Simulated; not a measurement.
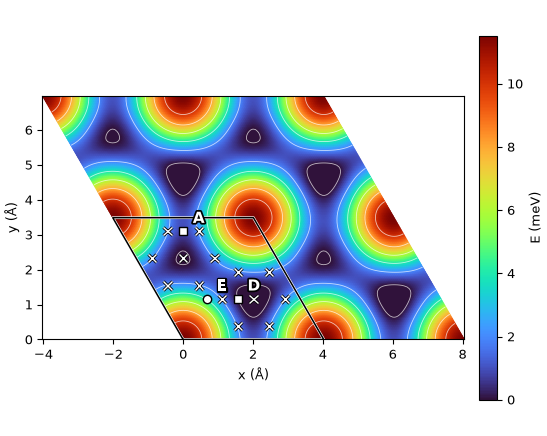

H on a two-dimensional sheet of InSe of the M2X2 type (4 atoms of substrate and one adsorbate in a 1 × 1 cell). 
- H is moved over the surface cell at a fixed height above a rigid substrate; the origin of the map has the adsorbate above Se3; the height is held at 3.00 Å.
- Places are given modulo a cell vector. The map is drawn in real space over the plane of the surface.
- The grid has 9 × 9 points; 15 points were computed and 52 follow by symmetry. At 14 points there is no value.
- Energies: meV, counted from the lowest grid point.
- With one adsorbate in each 1 × 1 cell, its nearest image is 4.0 Å away, so neighbouring adsorbates interact. At a fixed height the lowest place need not be the adsorption site.
- Level of theory: DFT PBE+D3(BJ), scalar-relativistic, plane waves, PAW. Settings: cutoff 420 eV, k-mesh 9×9×1, gaussian smearing 0.05 eV, spin-polarised.

Drawn: a smooth colour map with a few white contour lines, crosses at grid points without a value, the outline of one cell of the 2 × 2 shown, lettered points. Between grid points the surface is interpolated.

Is A the lowest point of the computed grid?

No. A lies 0.8 meV above the lowest grid point, which is at (5/9, 2/9) of the cell vectors [nearest 1 Se at 3.58 Å].

Rank the lettered points by energy, lowest first.

D (0.0 meV), A (0.8 meV), E (3.9 meV).

PAW datasets: the set soft_1.

A run of the calculation behind this (5 atoms in its input) took 33 min of wall time on one thread of Arm Neoverse V2. Launch command: `dft run input.yaml --threads 1 --pin off --max-ram 3072MiB --backend cpu --events-out ev --progress --plain --runs-dir out`. The host was shared with other jobs. The program was a development build.
